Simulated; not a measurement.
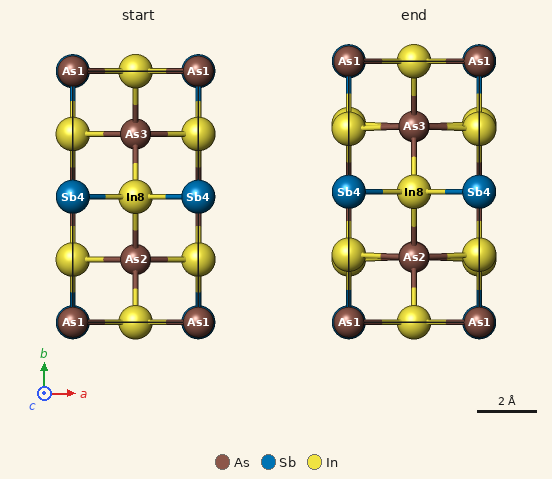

The structure of a crystal of In4SbAs3 (a generated structure, set up in Amm2) before (left) and after (right) a relaxation, at one scale.

A ball-and-stick model of the conventional cell (2 times the calculation's cell), seen along the c axis. Lengths and directions refer to the drawn axes.

The calculation used DFT, PBE, plane waves, PAW.

Input
```yaml
crystal:
  lattice:
    - [4.2897505617, 0.0, 0.0]
    - [0.0, 4.2897505617, 6.0666234236]
    - [0.0, -4.2897505617, 6.0666234236]
  atoms:
    - { symbol: As, position: [0.0, 0.0, 0.0] }
    - { symbol: As, position: [0.5, 0.0, 0.5] }
    - { symbol: As, position: [0.5, 0.5, 0.0] }
    - { symbol: Sb, position: [0.0, 0.5, 0.5] }
    - { symbol: In, position: [0.5, 0.875, 0.875] }
    - { symbol: In, position: [0.0, 0.875, 0.375] }
    - { symbol: In, position: [0.0, 0.375, 0.875] }
    - { symbol: In, position: [0.5, 0.375, 0.375] }
kpoints:
  mp_grid: { grid: [6, 4, 4] }
hamiltonian:
  xc: pbe
scf:
  occupations: { method: fermi_dirac, width: 0.02 }
relax:
  f_tol: 0.005
  cell: {}
```

Run as
```bash
dft run input.yaml --threads 4 --pin off --max-ram 6451MiB --backend cpu --events-out ev --progress --plain --runs-dir out
```

What changed between the two?

Answer. After 4 accepted moves (5 points after the start) the energy has fallen by 90.8 meV per atom. Largest force component: 1.5 eV/Å at the start, 0.0028 eV/Å at the end. Pressure: 7.16 GPa at the start and −0.01 GPa at the end. The SCF was repeated once at an unchanged geometry on a basis and grid sized afresh for the cell, which shifted the energy by 0.7 meV per atom at most. The atom that moves furthest relative to the cell is In8 (0.12 Å along −c). By element the largest moves are In 0.12 Å, As 0.01 Å, Sb 0.01 Å. The volume changes by +12.2 %, with a 4.290 → 4.456 Å (+3.9 %), b 8.580 → 8.920 Å (+4.0 %), c 12.133 → 12.600 Å (+3.8 %). Among the contacts that change: Sb4–In6 2.627 → 2.821 Å, Sb4–In8 2.627 → 2.803 Å, As2–In5 2.627 → 2.731 Å, As1–In5 2.627 → 2.722 Å. Bond angles that change, for instance: As2–In8–As3 109.5° → 113.9°, Sb4–In8–Sb4 109.5° → 105.3°, In8–Sb4–In8 109.5° → 105.3°. The space group stays Amm2 (No. 38).

Run time: the PBE relaxation behind this (8 atoms in its input) needed 54 s on 4 threads of Arm Neoverse V1, with a peak memory of 0.86 GiB. The host was shared with other jobs. The program was a development build.
